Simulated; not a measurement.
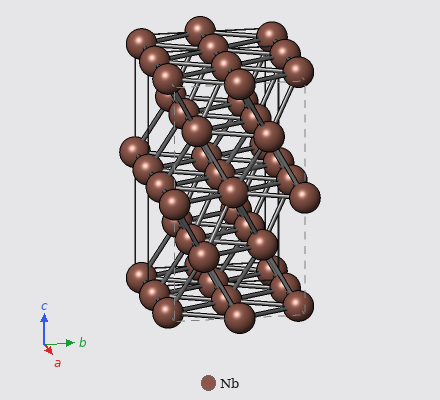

Nb (Fddd, No. 70): coordinates from a relaxation with the program, DFT, PBE, plane waves (420 eV) with PAW, scalar-relativistic; the starting structure was generated, so it need not be a known form of this composition.

```cif
data_structure
_symmetry_space_group_name_H-M 'Fddd:1'
_symmetry_Int_Tables_number 70
_cell_length_a 2.7618
_cell_length_b 5.4160
_cell_length_c 9.8843
_cell_angle_alpha 90.000
_cell_angle_beta 90.000
_cell_angle_gamma 90.000
_cell_volume 147.85
loop_
_atom_site_label
_atom_site_type_symbol
_atom_site_symmetry_multiplicity
_atom_site_Wyckoff_symbol
_atom_site_fract_x
_atom_site_fract_y
_atom_site_fract_z
_atom_site_occupancy
Nb1 Nb 8 b 0.75000 0.75000 0.75000 1
```

What will a Z-contrast image along [101] show? The image is simulated as a sum over atoms of Z^1.8, blurred by a 0.63 Å probe (no channelling). Shot noise was added.

Answer. The columns repeat on a centred rectangular net of 2.66 × 5.42 Å (plane group c2mm). All columns are alike (Nb). The shortest distance between visible columns is 1.35 Å in projection. Along the beam the structure repeats every 5.13 Å (by the cell; the image doesn't show it).

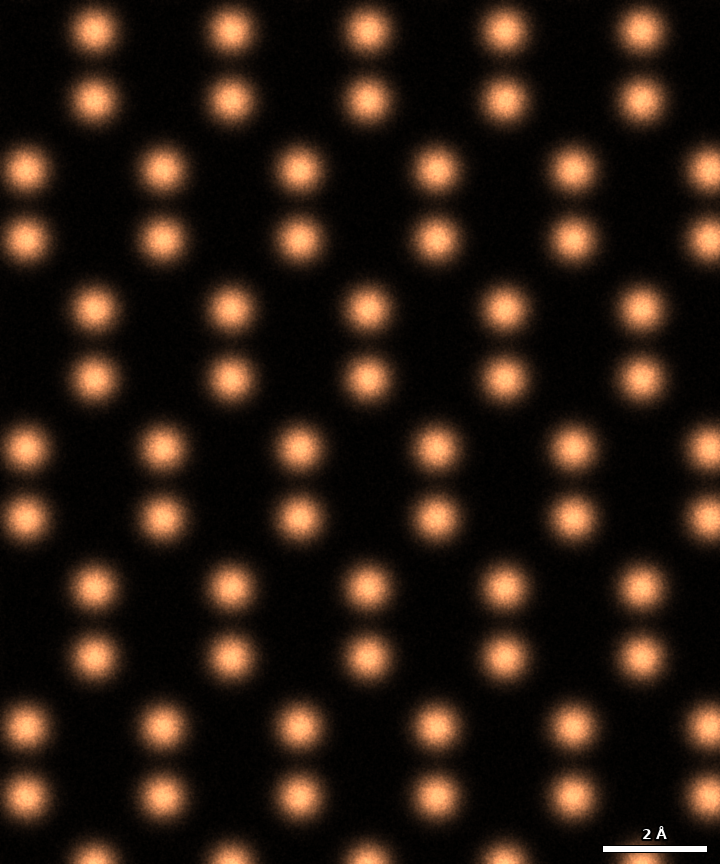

The simulated image.

Time and hardware: the PBE relaxation behind this (2 atoms in its input) needed 5 min of wall time on one thread of Intel Xeon Platinum 8259CL (Skylake/Cascade Lake). Command: `dft run input.yaml --threads 1 --pin off --max-ram 3584MiB --backend cpu --events-out ev --progress --plain --runs-dir out`. The host was shared with other jobs. The program was a development build.
